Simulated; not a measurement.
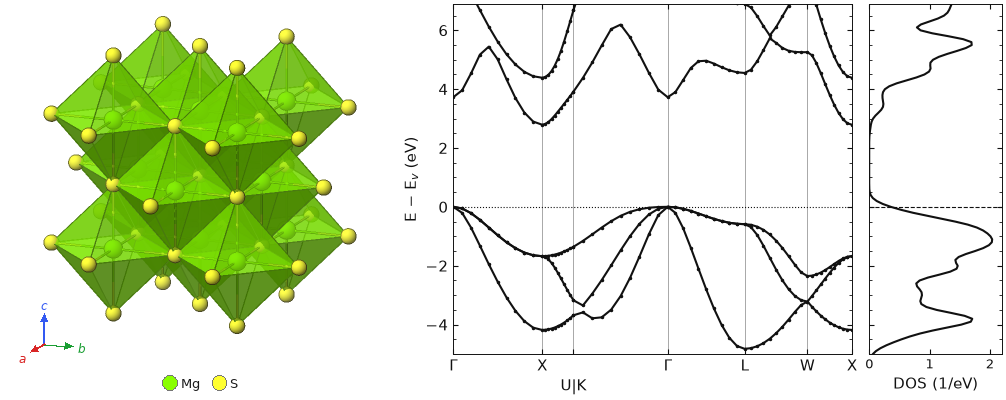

Band structure and density of states, beside the structure. Energies are counted from the top of the valence band. The DOS curve is built from the levels of the k mesh with Gaussians 0.55 eV wide, which also blur the band edges; ripples of that width can come from the mesh.

System: rocksalt MgS, space group Fm-3m (No. 225), 2 atoms in the primitive cell, relaxed with r2SCAN.

```xyz
2
Lattice="0.0000 2.6015 2.6015 2.6015 0.0000 2.6015 2.6015 2.6015 0.0000" Properties=species:S:1:pos:R:3 pbc="T T T"
Mg    0.0000    0.0000    0.0000
S     2.6015    2.6015    2.6015
```

Method: PBE, built-in PAW set, no spin polarisation, no spin-orbit coupling, 8×8×8 k mesh, 420 eV cutoff, Fermi-Dirac smearing of 0.02 eV.

Is there a gap? Give its size, its kind and where the band edges lie.

Answer. The material is gapped. The gap along this path is 2.79 eV and indirect, from the valence-band top at Γ to the conduction-band bottom at X; the smallest direct gap is 3.72 eV, at Γ.

How much do the top valence band and the lowest conduction band disperse along the path?

Answer. The top valence band spans 2.4 eV and the lowest conduction band 3.4 eV.

How many bands meet at the valence-band top?

Answer. Three bands meet at the valence-band top at Γ: it is triply degenerate (spin aside).

What are the direct gaps at Γ, L and W?

Answer. The direct gaps are 3.72 eV at Γ, 5.14 eV at L and 7.61 eV at W.

LDA, GGA and most meta-GGA functionals understate gaps.

Timing: the PBE band structure behind this (2 atoms in its input) took 1.1 s of wall time on 2 threads of Intel Xeon Platinum 8259CL (Skylake/Cascade Lake), with a peak memory of 0.35 GiB. The command was `dft run input.yaml --threads 2 --pin off --max-ram 2211MiB --backend cpu --events-out ev --progress --plain --runs-dir out`. The host was shared with other jobs. The program was a development build.
